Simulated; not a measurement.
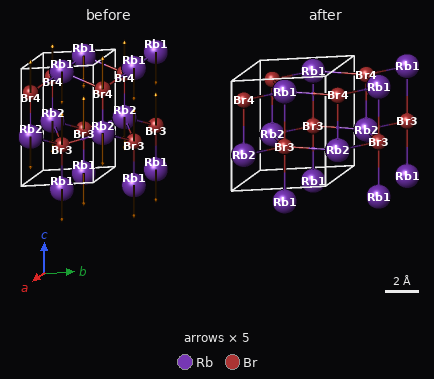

The structure of solid RbBr (a generated structure, set up in P6_3mc) before (left) and after (right) a relaxation, at one scale. The orange arrows give the displacements (the part carried along by the change of the cell is left out), 5 times their true length.

A ball-and-stick model of the cell of the calculation, repeated 2 × 2 × 1 with one cell outlined, seen slightly off an axis.

Case: cell and atoms relaxed from a first guess.

Theory: DFT, PBE, PAW with the program's default frozen-core files, scalar-relativistic. Set-up: plane-wave cutoff 420 eV; k-point mesh 10 × 10 × 6; occupations fermi dirac; smearing width 0.05 eV; no spin polarisation; cell and atoms relaxed; force threshold 0.005 eV/Å; at most 80 steps.

**Describe what moved and what it gained.**

The largest moves relative to the cell, 0.43 Å, are those of Rb1, Rb2, Br3 and Br4. Rb2 goes along −c. By element the largest moves are Rb 0.43 Å, Br 0.43 Å. Cell: a = b 4.556 → 5.942 Å (+30.4 %), c 7.426 → 6.957 Å (−6.3 %). Volume +59.4 %. Among the contacts that change: Rb1–Br3 4.634 → 3.478 Å, Rb1–Br3 (another image) 2.792 → 3.478 Å, Rb1–Br4 2.787 → 3.431 Å. New near contacts form: Rb1–Br3 (4.63 → 3.48 Å), Rb2–Br4 (4.63 → 3.48 Å). Bond angles that change, for instance: Rb1–Br3–Rb2 109.3° → 90.0°, Br3–Rb1–Br4 109.3° → 90.0°, Rb2–Br3–Rb2 109.6° → 120.0°. The space group (tolerance 0.01 Å) goes from P6_3mc (No. 186) to P6_3/mmc (No. 194). The energy falls by 3.462 eV per cell of the calculation in 15 accepted moves (18 points after the start). Largest force component: 0.0092 eV/Å at the start, under 0.0001 eV/Å at the end. The pressure goes from 17.36 to −0.01 GPa. The line search rejected the trial step at point 12 of the run, counted from 0. The SCF was repeated twice at an unchanged geometry on a basis and grid sized afresh for the cell, which shifted the energy by 89.8 meV per cell of the calculation at most.

The run behind this (4 atoms in its input) needed 2.3 min on one thread of Intel Xeon 6975P-C (Granite Rapids), with a peak memory of 0.57 GiB. Command: `dft run input.yaml --threads 1 --pin off --max-ram 3072MiB --backend cpu --events-out ev --progress --plain --runs-dir out`. The host was shared with other jobs. The program was a development build.
